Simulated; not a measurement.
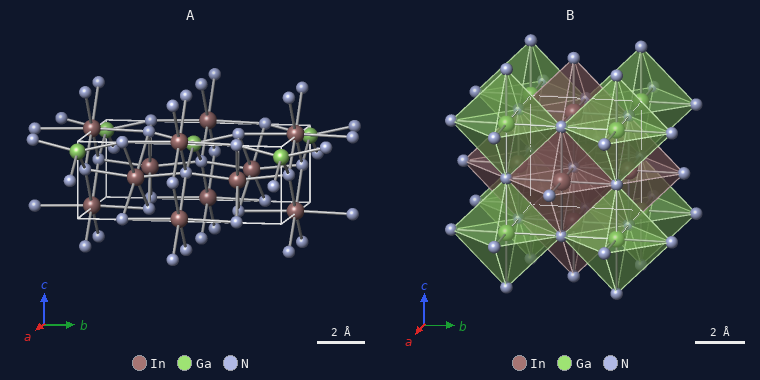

Two structures of In₃GaN₄, each relaxed to rest (conventional cells in solid outline, small ones repeated, not to one scale). Method: DFT PBE, scalar-relativistic, plane waves, PAW, without spin polarisation.

Name structures A and B.

Answer. A: 16 atoms a cell on a base-centred orthorhombic lattice, Cmm2. B: 8 atoms a cell on a primitive cubic lattice, Pm-3m.

A or B: which is lower in energy?

Answer. A is lower, by 45 meV/atom at this level of theory (energies at zero smearing). Volumes: A 12.7, B 12.4 Å³/atom.

One or both may be structure types tried for this composition rather than known phases.

Of two timed runs behind this, the shorter took 21 s of wall time and the longer 3.2 min, on one thread of Arm Neoverse V2 or Intel Xeon 6975P-C (Granite Rapids). Shared hosts; development build.
